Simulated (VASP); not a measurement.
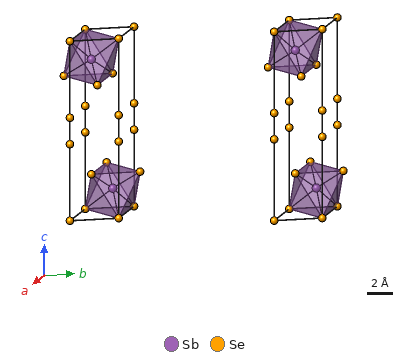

Two geometries of crystalline Sb₂Se₅ (a generated structure, set up in P-3m1), drawn at one scale. One is the start of a relaxation, the other its converged end. Style: polyhedral. Shown: the cell of the calculation, slightly off an axis.

Computed with Kohn-Sham DFT of a periodic cell, PBE, VASP PAW PBE potentials, recommended in VASP 6.6.1. Set-up: plane-wave cutoff 520 eV; k-point mesh 8 × 8 × 2; occupations gaussian; smearing width 0.1 eV; no spin polarisation.

### Which of the two is the end point?

The right one is the relaxed one. The run lets cell and atoms move. The largest moves relative to the cell, 0.12 Å, are those of Se atoms. Largest moves by element: Se 0.12 Å, Sb 0.07 Å. The volume changes by +2.4 %, with a = b 4.028 → 3.974 Å (−1.3 %), c 14.975 → 15.744 Å (+5.1 %). Near-neighbour distances that change, for instance: Sb–Se 3.009 → 3.000 Å, Sb–Se 2.805 → 2.798 Å, Se–Se 2.197 → 2.191 Å. The space group stays P-3m1 (No. 164). The energy falls by 4.5 meV per atom in 29 geometry steps. Largest force component: 0.11 eV/Å at the start, 0.0099 eV/Å at the end. Pressure: −0.17 GPa at the start and 0.02 GPa at the end.

Limits of the set-up: without a dispersion correction the spacing of layers or molecules that only dispersion holds together is unreliable.

Run time: the PBE cell relaxation behind this (7 atoms in its input) needed 9.8 min of wall time on 4 MPI ranks of Intel Xeon Platinum 8259CL (Skylake/Cascade Lake). Command: `mpirun -np 4 vasp_std > vasp.out`. The host was shared, so the time is rough.
